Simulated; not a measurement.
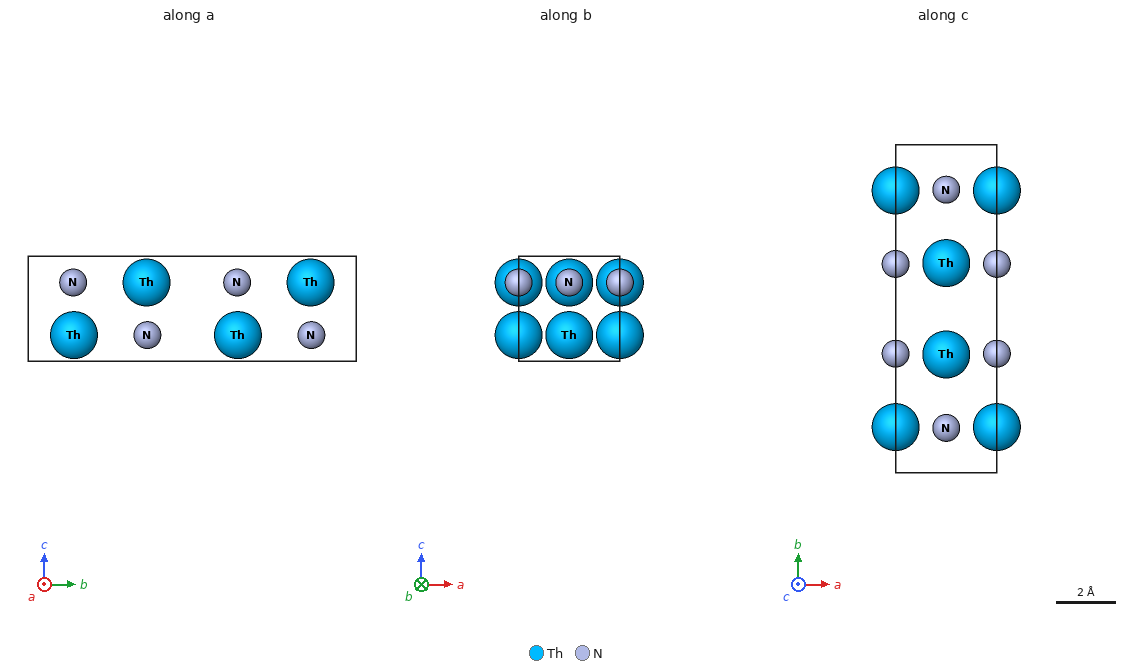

Spheres-only drawing of the structure, looking along the a axis, along the b axis and along the c axis. Atoms at the boundary of the conventional unit cell (the box) are drawn once for each face, edge or corner they touch.

Lattice parameters: a = 3.4805 Å, b = 11.2666 Å, c = 3.6137 Å, α = 90.000°, β = 90.000°, γ = 90.000°.

### Convert the drawing into a CIF in P1 with every atom of the cell, with free fractional coordinates to two decimals.

```cif
data_structure
_symmetry_space_group_name_H-M 'P 1'
_symmetry_Int_Tables_number 1
_cell_length_a 3.4805
_cell_length_b 11.2666
_cell_length_c 3.6137
_cell_angle_alpha 90.000
_cell_angle_beta 90.000
_cell_angle_gamma 90.000
_cell_volume 141.71
loop_
_atom_site_label
_atom_site_type_symbol
_atom_site_fract_x
_atom_site_fract_y
_atom_site_fract_z
_atom_site_occupancy
Th1 Th 0.50 0.64 0.25 1
Th2 Th 0.00 0.86 0.75 1
N1 N 0.50 0.86 0.25 1
N2 N 0.00 0.64 0.75 1
Th3 Th 0.00 0.14 0.25 1
Th4 Th 0.50 0.36 0.75 1
N3 N 0.00 0.36 0.25 1
N4 N 0.50 0.14 0.75 1
```

It derives from a structure type filled with these elements by a generator (whether the compound takes this form wasn't checked). It was relaxed at fixed volume with DFT PBEsol, scalar-relativistic, plane waves, PAW.

The PBEsol fixed-volume relaxation behind this (4 atoms in its input) needed 30 s on 4 threads of Arm Neoverse V2, with a peak memory of 0.55 GiB. The command was `dft run input.yaml --threads 4 --pin off --max-ram 4096MiB --backend cpu --events-out ev --progress --plain --runs-dir out`. The host was shared with other jobs. The program was a development build.
